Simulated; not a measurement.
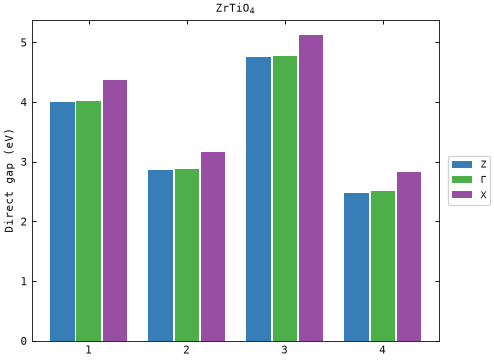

Direct gap at each named k point, by several methods on one cell of ZrTiO$_{4}$, space group P-4m2 (No. 115), 6 atoms in the cell, relaxed with r2SCAN; a = 3.490 Å, c = 5.208 Å (tetragonal axes). All runs are without spin-orbit coupling and carry no moments. The cell is at 5 GPa in PBE. The smallest gap is indirect or lies off these points.

Q: Which column is which method? They are r2SCAN, HSE06, PBE and PBE0.

A: 1 is HSE06; 2 is r2SCAN; 3 is PBE0; 4 is PBE.

```
method  program  Z (eV)  Γ (eV)  X (eV)
   PBE  unnamed    2.47    2.50    2.82
r2SCAN  unnamed    2.85    2.87    3.16
 HSE06  unnamed    4.00    4.01    4.36
  PBE0  unnamed    4.75    4.77    5.12
```

Q: Does HSE06 open these direct gaps by one amount over PBE?

A: The shifts are +1.53 eV at Z, +1.51 eV at Γ and +1.54 eV at X, and at points that aren't plotted +1.60 eV (R), +1.61 eV (M) and +1.57 eV (A): over the named points that both runs hold, a spread of 0.10 eV on a mean of 1.56 eV, so one shift describes them well.

Settings. PBE: built-in PAW set, 8×8×6 k mesh, 420 eV cutoff, Fermi-Dirac smearing of 0.02 eV. r2SCAN: built-in PAW set, 8×8×6 k mesh, 500 eV cutoff, fixed occupations. HSE06: built-in PAW set, 4×4×4 k mesh, 420 eV cutoff, fixed occupations. PBE0: built-in PAW set, 4×4×4 k mesh, 420 eV cutoff, fixed occupations.

The cell was built by a generator and needn't be a form met in nature. r2SCAN, HSE06 and PBE0: the PAW data sets were made with another functional. LDA, GGA and most meta-GGA functionals understate gaps. HSE06 and PBE0: the k mesh is coarse, so the values aren't converged, least of all with exact exchange. Over all k points computed the smallest gap is 2.43 eV in PBE, 2.81 eV in r2SCAN, 3.95 eV in HSE06 and 4.70 eV in PBE0.

Wall-clock times with 6 atoms in the input: PBE band structure, 4.6 s; r2SCAN single point, 7.5 s; PBE0 single point, 38 s; HSE06 single point, 39 s. They ran on 4 threads of Arm Neoverse V2. Launch command: `dft run input.yaml --threads 4 --pin off --max-ram 6451MiB --backend cpu --events-out ev --progress --plain --runs-dir out`. The times give a sense of scale, and aren't a controlled comparison. The hosts were shared, and the program was a development build.
